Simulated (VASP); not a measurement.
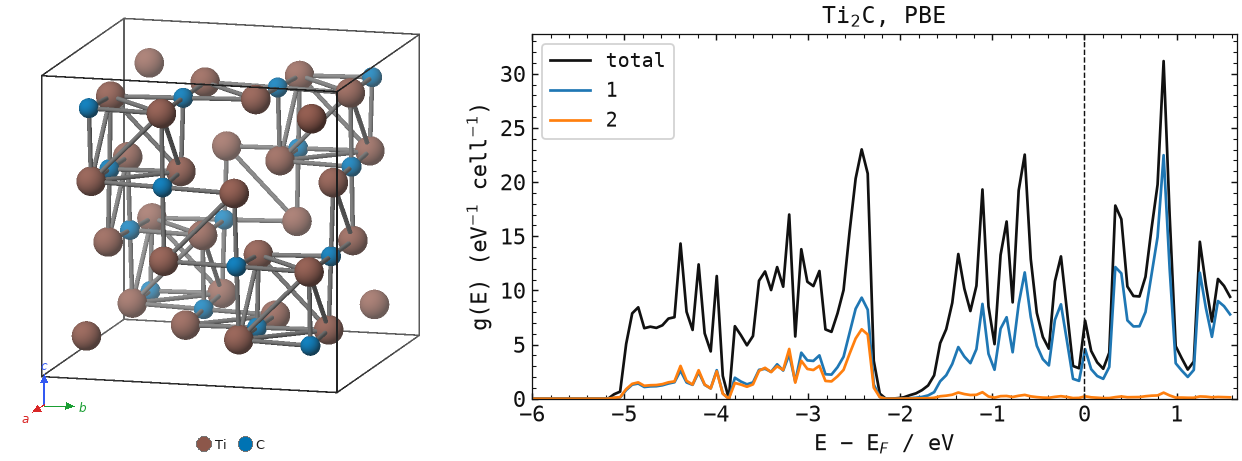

Density of states, beside the structure. Energies are counted from the Fermi level. The partial curves are projected inside the PAW spheres; the rest of the total lies in parts that aren't drawn and between the spheres.

The material is Ti$_{2}$C, space group Fd-3m (No. 227), 12 atoms in the primitive cell; cubic a = 8.637 Å.

VASP 6.6.1; PBE, VASP PAW PBE potentials, release 64 (Ti_sv, C), no spin polarisation, no spin-orbit coupling, 6×6×6 k mesh in the self-consistent step, 520 eV cutoff, Gaussian smearing of 0.1 eV.

**The numbered curves are projections. Which is which? The candidates: C p, Ti d.**

1 is Ti d; 2 is C p.

**What is the density of states at the Fermi level?**

It is a metal. The density of states is about 4.6 per eV and cell at the Fermi level (mean within 0.1 eV) and changes fast nearby: within 0.3 eV it runs from 2.8 to 13 per eV and cell.

The density of states was taken on a 9×9×9 mesh with the tetrahedron method. The cell was built by a generator and needn't be a form met in nature.

The VASP run behind this (12 atoms in its input) took 2 min (wall time) on 4 MPI ranks of AMD EPYC 9R45 (Zen 5). The command was `mpirun -np 4 vasp_std > vasp.out`. The host was shared, so the time is rough.
